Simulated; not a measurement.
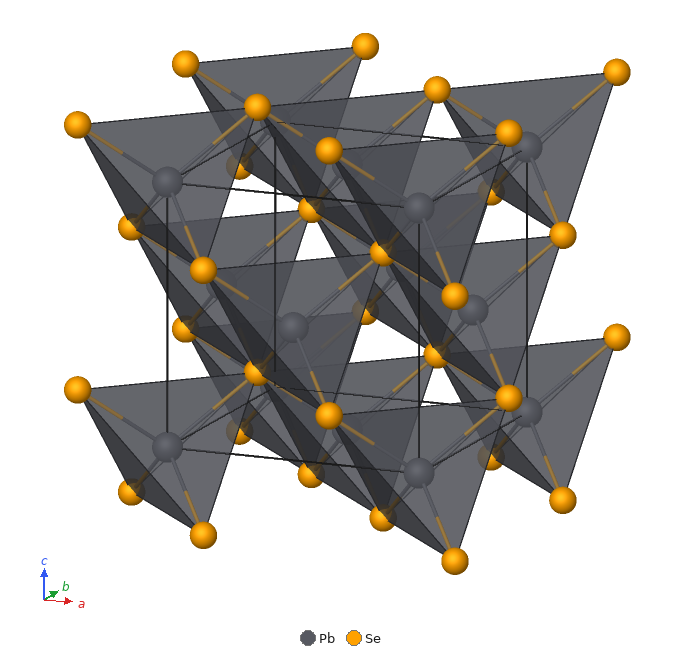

Polyhedral drawing of the structure, looking slightly off an axis. The drawn cell (a repeat of the simulation cell) is drawn as a box. A few atoms beyond the faces are included.

PbSe, a = 6.846 Å, b = 6.846 Å, c = 6.846 Å, α = 90.00°, β = 90.00°, γ = 89.71°. Strictly the space group is Imm2 (No. 44, within 0.01 Å). It is a distorted form of a face-centred cubic structure, space group F-43m (No. 216) within 0.25 Å: zinc blende (sphalerite type). Starting structure: a structure type filled with these elements by a generator (whether the compound takes this form wasn't checked). The cell was then strained or its atoms displaced on purpose. A calculation with the program used it as input.

This one geometry was computed with an electronic-structure code (DFT, plane waves, PAW) at three levels of theory: PBE, HSE06 and r2SCAN. It was relaxed with r2SCAN and then strained.

Q: How does the band gap change with the level of theory?

A: PBE: a gap of 0.62 eV, indirect; r2SCAN: a gap of 0.79 eV, indirect; HSE06: a gap of 1.06 eV, indirect.

Q: Collect the results in a table.

A:
| level | cutoff (eV) | k-mesh of the run's cell | gap (eV) | pressure (GPa) |
| --- | --- | --- | --- | --- |
| PBE | 420 | 6×6×6 | 0.62 | 0.8 |
| HSE06 | 420 | 4×4×4 | 1.06 | 0.1 |
| r2SCAN | 500 | 6×6×6 | 0.79 | 0.0 |

Gaps are taken on the k-mesh, the band path or extra points of each run.

Wall time of the runs with 2 atoms in the input: PBE single point, 2.8 s; r2SCAN single point, 6.1 s; HSE06 single point, 38 s. They ran on 4 threads of Arm Neoverse V1. Launch command: `dft run input.yaml --threads 4 --pin off --max-ram 4608MiB --backend cpu --events-out ev --progress --plain --runs-dir out`. Each time covers all that its run computed. The hosts were shared, so the times are rough. The program was a development build.
